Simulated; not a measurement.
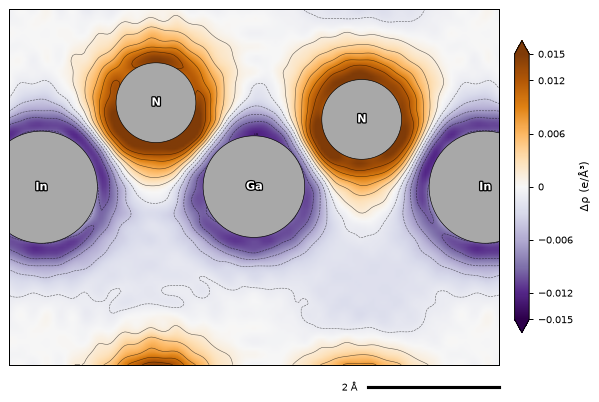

InGaN$_{2}$. Difference of the valence pseudo-densities of two functionals at the same geometry, on the (100) plane of the calculation cell: one of PBE and r2SCAN less the other.

Space group Pmn2₁; started from the ordered alloy on zincblende lattice prototype, which need not be the ambient phase.

Both computed with an electronic-structure code (plane waves, PAW), on the same k-point mesh. Grey discs cover the atomic cores.

```
CELL_PARAMETERS angstrom
3.33925 0.00000 0.00000
0.00000 6.76235 0.00000
0.00000 0.00000 4.72632
ATOMIC_POSITIONS crystal
Ga 0.00000 0.61562 0.00365
N 0.50000 0.60504 0.77423
Ga 0.50000 0.38438 0.50365
N 0.00000 0.39496 0.27423
In 0.00000 0.13666 0.00181
N 0.50000 0.14159 0.72031
In 0.50000 0.86334 0.50181
N 0.00000 0.85841 0.22031
```

**Which was subtracted from which, and what does the map show?**

It is r2SCAN less PBE. Against PBE, r2SCAN gives less density around Ga (−0.008 e/Å³ on average at 1.0 Å from the nucleus), more density around N (+0.013 e/Å³ on average at 0.8 Å from the nucleus), less density around In (−0.009 e/Å³ on average at 1.1 Å from the nucleus) and a change of −0.006 e/Å³ at the midpoint of In–N.

Wall times with 8 atoms in the input: PBE band structure, 13 s; r2SCAN relaxation, 83 s. They ran on 4 threads of Arm Neoverse V2. The times give a sense of scale, and aren't a controlled comparison. The hosts were shared with other jobs. The program was a development build.
